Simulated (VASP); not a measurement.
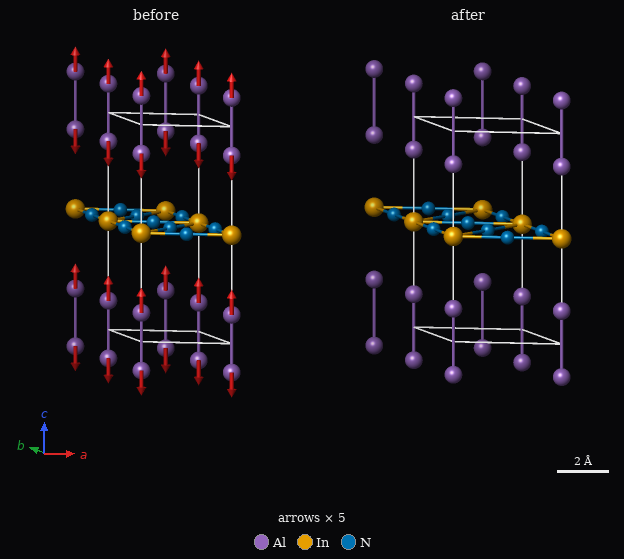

The structure of a crystal of Al2InN3 (a generated structure, set up in P6/mmm) before (left) and after (right) a relaxation, at one scale. The red arrows give the displacements (the part carried along by the change of the cell is left out), magnified 5 times.

Style: ball-and-stick. Shown: the cell of the calculation, repeated 1 × 2 × 1 with one cell outlined, slightly off an axis.

The run lets cell and atoms move.

Theory: VASP, Kohn-Sham DFT of a periodic cell, PBE, VASP PAW PBE potentials, recommended.

The input:
```
PREC     = Normal         # precision mode
ENCUT    = 520            # plane-wave cutoff, eV
EDIFF    = 1E-4           # SCF threshold, eV
ISMEAR   = 0              # smearing method
SIGMA    = 0.15           # smearing width, eV
LREAL    = F              # projectors in reciprocal space
LASPH    = T              # aspherical terms in the spheres
NELM     = 60             # most SCF steps
ALGO     = Fast           # electronic algorithm
ISIF     = 3              # what is computed and relaxed
LWAVE    = F              # write WAVECAR
LCHARG   = F              # write CHGCAR
GGA      = PE             # functional
IBRION   = 2              # ionic algorithm
NSW      = 24             # ionic steps
EDIFFG   = -0.08          # ionic threshold
```

Launched with:
```bash
cat potpaw_PBE.64/Al/POTCAR potpaw_PBE.64/In_d/POTCAR potpaw_PBE.64/N/POTCAR > POTCAR
mpirun -np 1 vasp_std > vasp.out
```

Q: What changed between the two?

A: The largest moves relative to the cell, 0.20 Å, are those of Al atoms. N and In stay in place. The volume changes by +39.5 %, with a = b 3.620 → 4.340 Å (+19.9 %), c 8.680 → 8.422 Å (−3.0 %). Near-neighbour distances that change, for instance: In–N 1.810 → 2.170 Å, N–N 1.810 → 2.170 Å, Al–Al 2.309 → 2.643 Å. The space group stays P6/mmm (No. 191). Over 15 geometry steps the energy falls by 8.241 eV per cell of the calculation. The largest force component goes from 1.9 to 0.071 eV/Å. The pressure goes from 60.50 to 0.03 GPa. The volume changes by over a tenth within one run on a fixed set of plane waves, so the end point should be relaxed again from the new cell. It ran on 1 thread of Intel(R) Xeon(R) Platinum 8488C (Sapphire Rapids), with other jobs on the host.

Limits of the set-up: without a dispersion correction the spacing of layers or molecules that only dispersion holds together is unreliable.

The PBE cell relaxation behind this (6 atoms in its input) took 2 min on one MPI rank of Intel Xeon Platinum 8488C (Sapphire Rapids). The machine was shared, so the time is rough.
